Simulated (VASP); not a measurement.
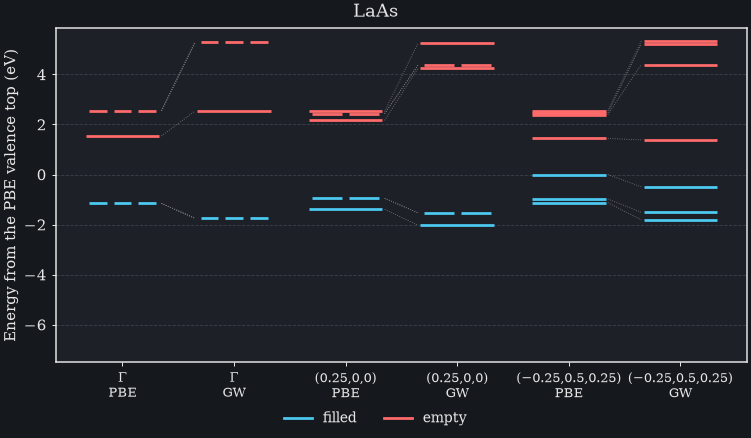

Kohn-Sham (PBE) and quasiparticle levels side by side at points of the k mesh; filled and empty levels have different colours.

The VASP input:

INCAR:
```
ENCUT = 450.000000
ENCUTGW = 200.000000
SIGMA = 0.010000
EDIFF = 1.00e-07
ALGO = EVGW0
GGA = PE
PREC = Accurate
PRECFOCK = Fast
ISMEAR = 0
ISTART = 1
NBANDS = 512
NELM = 120
NOMEGA = 64
NBANDSGW = 16
LASPH = .TRUE.
LCHARG = .FALSE.
LWAVE = .FALSE.
LREAL = .FALSE.
NELMGW = 1
ENCUTGWSOFT = 200
```

KPOINTS:
```
KPOINTS created by Atomic Simulation Environment
0
Gamma
4 4 4
0 0 0
```

POSCAR:
```
La As
 1.0000000000000000
    -0.0000000000000000    3.4001315533467720    3.4001315533467720
     3.4001315533467720    0.0000000000000000    3.4001315533467720
     3.4001315533467720    3.4001315533467720    0.0000000000000000
 La  As
   1   1
Cartesian
  0.0000000000000000  0.0000000000000000 -0.0000000000000000
  1.7000657766733860  1.7000657766733860  1.7000657766733860
```

Run as:
```bash
mpirun -np 1 vasp_std
```

System: LaAs, space group F-43m, 2 atoms in the cell, zincblende type.

Computed with VASP 6.6.1: G0W0 on PBE, plane waves, PAW, 4×4×4 k mesh, 450 eV cutoff, Gaussian smearing of 0.01 eV.

> What are the Kohn-Sham and quasiparticle gaps on the mesh?

The gap on the mesh goes from 1.44 eV in PBE to 1.88 eV, an opening of 0.43 eV before rounding.

> How is the correction shared between the two band edges?

The valence top moves by −0.49 eV and the conduction bottom by −0.06 eV.

These values hold for 504 empty bands and a screening cutoff of 200 eV on this mesh, not for the basis limit.

Timing: the VASP run behind this (2 atoms in its input) took 32 min of wall time on one MPI rank of Intel Xeon Platinum 8488C. The host was shared with other jobs, which can slow a run.
